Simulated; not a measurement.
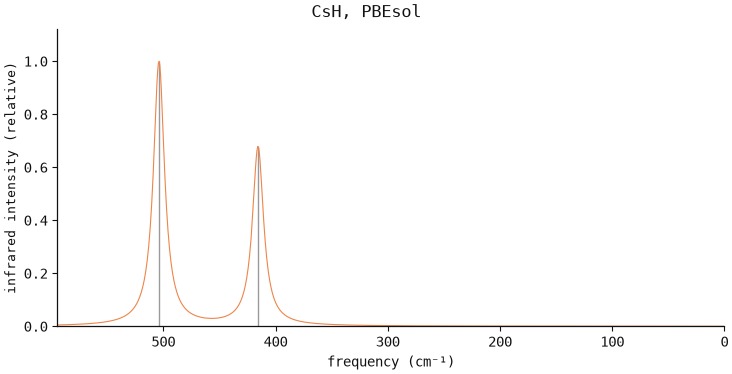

The figure shows the infrared spectrum of the zone-centre phonons for CsH, space group P6_3/mmc (No. 194) (cell built by us, not taken from a database). Lines are broadened by Lorentzians of 12 cm⁻¹ full width; the spectrum is scaled to its strongest line. These are zero-field (TO) frequencies; inactive modes don't show.

Starting cell:
```xyz
4
Lattice="5.2188 0.0000 0.0000 -2.6094 4.5196 0.0000 0.0000 0.0000 6.2191" Properties=species:S:1:pos:R:3 pbc="T T T"
Cs    0.0000    3.0131    1.5548
Cs    2.6094    1.5065    4.6643
H     2.6094    1.5065    1.5548
H     0.0000    3.0131    4.6643
```

Computed with an electronic-structure code: perturbation theory at the zone centre of a relaxed insulator, optical modes (intensities summed over a level), dielectric tensors and Born charges, a negative frequency is imaginary, spin-unpolarised plane waves. Level: PBEsol.

- periodic directions: 3
- potentials: PAW
- wave cutoff: 420 eV
- k mesh: 6×6×4

Which are the strongest infrared lines?

The strongest infrared line is at 503.9 cm⁻¹, followed by 415.6 (68 % of it).

Timing: the PBEsol phonon run behind this took 95 s of wall time on 2 threads (processor not recorded). The program was a development build.
